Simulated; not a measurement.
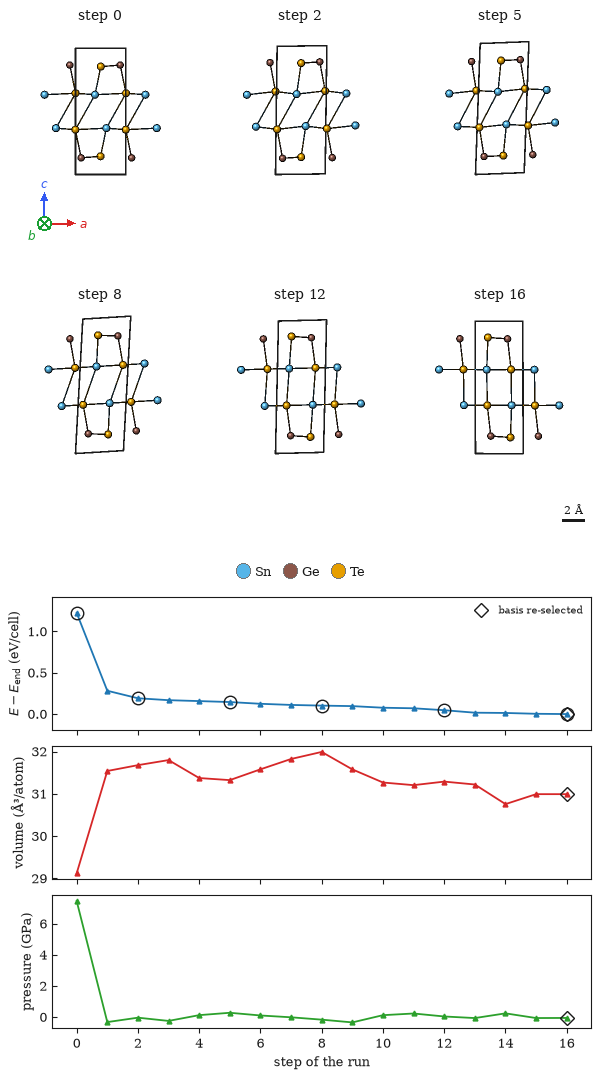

Frames of a relaxation of a crystal of SnGeTe₂ (a generated structure, set up in P2_1/m) (coarse preliminary run), marked on the history of the run. The picture is a ball-and-stick view of the cell of the calculation, seen along the b axis.

Computed with an electronic-structure code, DFT PBE, scalar-relativistic, plane waves, PAW. Settings: plane-wave cutoff 420 eV; k-point mesh 4 × 4 × 2; occupations gaussian; smearing width 0.1 eV; no spin polarisation; cell and atoms relaxed; force threshold 0.04 eV/Å; at most 70 steps.

Describe the path.

The largest moves relative to the cell, 1.14 Å, are those of Te atoms. Largest moves by element: Te 1.14 Å, Ge 0.95 Å, Sn 0.67 Å. Cell: a 4.780 → 4.517 Å (−5.5 %), b 4.075 → 4.379 Å (+7.5 %), c 11.960 → 12.535 Å (+4.8 %), β 90.0° → 90.2°. Volume +6.4 %. Among the contacts that change: Ge–Te 3.800 → 3.199 Å, Sn–Te 3.800 → 3.388 Å, Sn–Te 3.580 → 3.180 Å, Sn–Te 2.750 → 3.112 Å. Bond angles that change, for instance: Sn–Te–Ge 100.8° → 88.8°, Te–Sn–Te 95.6° → 89.4°, Sn–Te–Sn 95.6° → 89.4°. The space group stays P2_1/m (No. 11). After 15 accepted moves (16 points after the start) the energy has fallen by 1.225 eV per cell of the calculation. Largest force component: 1.6 eV/Å at the start, 0.033 eV/Å at the end. Pressure: 7.46 GPa at the start and −0.06 GPa at the end. The SCF was repeated once at an unchanged geometry on a basis and grid sized afresh for the cell, which shifted the energy by 3.4 meV per cell of the calculation at most. From step 0 to 2: Te atoms move most (0.15 Å), volume +8.8 %, energy −1.033 eV per cell of the calculation. From step 2 to 5: Te atoms move most (0.22 Å), volume −1.1 %, energy −45.9 meV per cell of the calculation. From step 5 to 8: Te atoms move most (0.47 Å), volume +2.1 %, energy −43.1 meV per cell of the calculation. From step 8 to 12: Te atoms move most (0.47 Å), volume −2.2 %, energy −55.7 meV per cell of the calculation. From step 12 to 16: Te atoms move most (0.19 Å), volume −0.9 %, energy −46.7 meV per cell of the calculation.

| step | E − E(0), meV/atom | largest force component, eV/Å | pressure, GPa | volume, Å³/atom | note |
| --- | --- | --- | --- | --- | --- |
| 0 | 0.00 | 1.6366 | 7.46 | 29.123 |  |
| 1 | -117.80 | 0.3613 | -0.32 | 31.540 |  |
| 2 | -129.14 | 0.1772 | -0.04 | 31.678 |  |
| 3 | -132.06 | 0.0631 | -0.25 | 31.797 |  |
| 4 | -133.43 | 0.0653 | 0.12 | 31.373 |  |
| 5 | -134.88 | 0.0752 | 0.28 | 31.324 |  |
| 6 | -137.51 | 0.0685 | 0.10 | 31.579 |  |
| 7 | -139.25 | 0.0634 | -0.02 | 31.824 |  |
| 8 | -140.27 | 0.1097 | -0.17 | 31.990 |  |
| 9 | -141.04 | 0.1207 | -0.34 | 31.578 |  |
| 10 | -143.48 | 0.0551 | 0.12 | 31.268 |  |
| 11 | -144.32 | 0.0663 | 0.23 | 31.205 |  |
| 12 | -147.23 | 0.1625 | 0.04 | 31.289 |  |
| 13 | -151.00 | 0.0869 | -0.06 | 31.221 |  |
| 14 | -151.39 | 0.1002 | 0.24 | 30.757 |  |
| 15 | -152.65 | 0.0325 | -0.06 | 30.992 |  |
| 16 | -153.07 | 0.0325 | -0.06 | 30.992 | same geometry, new basis |

Time and hardware: the PBE cell relaxation behind this (8 atoms in its input) took 11 min (wall time) on one thread of Intel Xeon at 2.5 GHz (Skylake/Cascade Lake), with a peak memory of 0.67 GiB. Command: `dft run input.yaml --threads 1 --pin off --max-ram 2560MiB --backend cpu --events-out ev --progress --plain --runs-dir out`. The host was shared, and the program was a development build.
